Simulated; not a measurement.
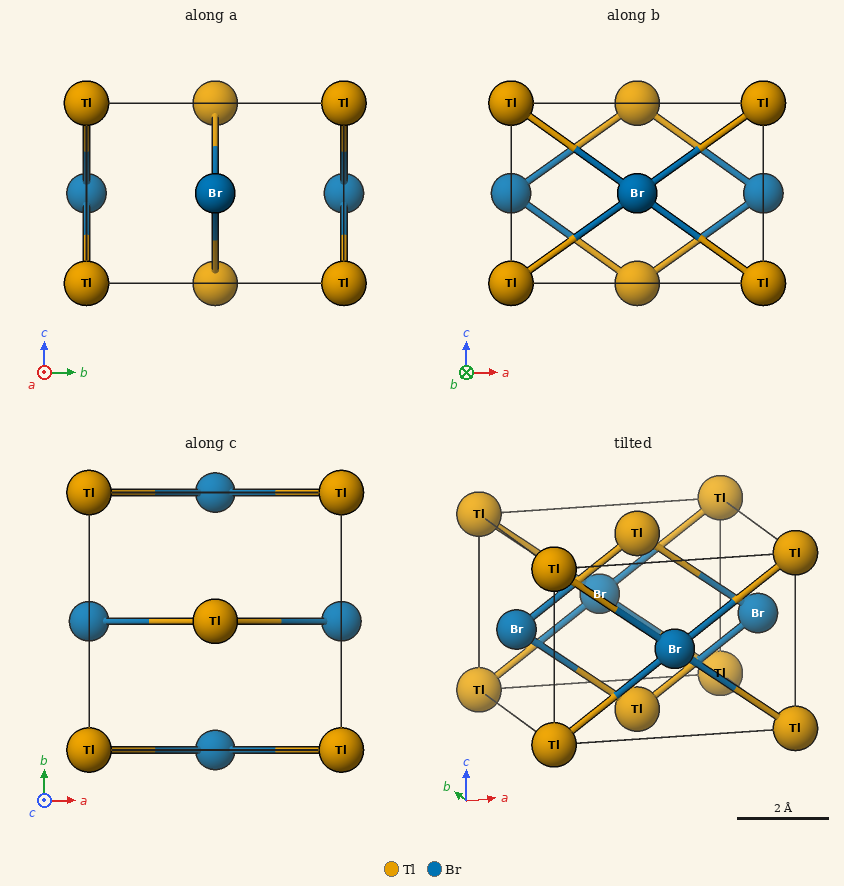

Crystal structure, ball-and-stick style, seen along the a axis, along the b axis, along the c axis and slightly off an axis. The lines enclose the conventional unit cell; boundary atoms appear with their images.

Lattice parameters: a = 5.5952 Å, b = 5.7082 Å, c = 3.9963 Å, α = 90.000°, β = 90.000°, γ = 90.000°.

> Reconstruct the structure as a CIF with its space group and independent sites.

```cif
data_structure
_symmetry_space_group_name_H-M 'C m m m'
_symmetry_Int_Tables_number 65
_cell_length_a 5.5952
_cell_length_b 5.7082
_cell_length_c 3.9963
_cell_angle_alpha 90.000
_cell_angle_beta 90.000
_cell_angle_gamma 90.000
_cell_volume 127.64
loop_
_atom_site_label
_atom_site_type_symbol
_atom_site_symmetry_multiplicity
_atom_site_Wyckoff_symbol
_atom_site_fract_x
_atom_site_fract_y
_atom_site_fract_z
_atom_site_occupancy
Tl1 Tl 2 a 0.0000 0.0000 0.0000 1
Br1 Br 2 c 0.5000 0.0000 0.5000 1
```

The initial geometry was a structure type known for this compound. The cell was then strained or its atoms displaced on purpose. A calculation with the program used it as input.

Cost: a run of the r2SCAN single point behind this (2 atoms in its input) took 1.1 s (wall time) on 4 threads of Intel Xeon Platinum 8488C (Sapphire Rapids), with a peak memory of 0.5 GiB. The host was shared, so the time is rough. The program was a development build.
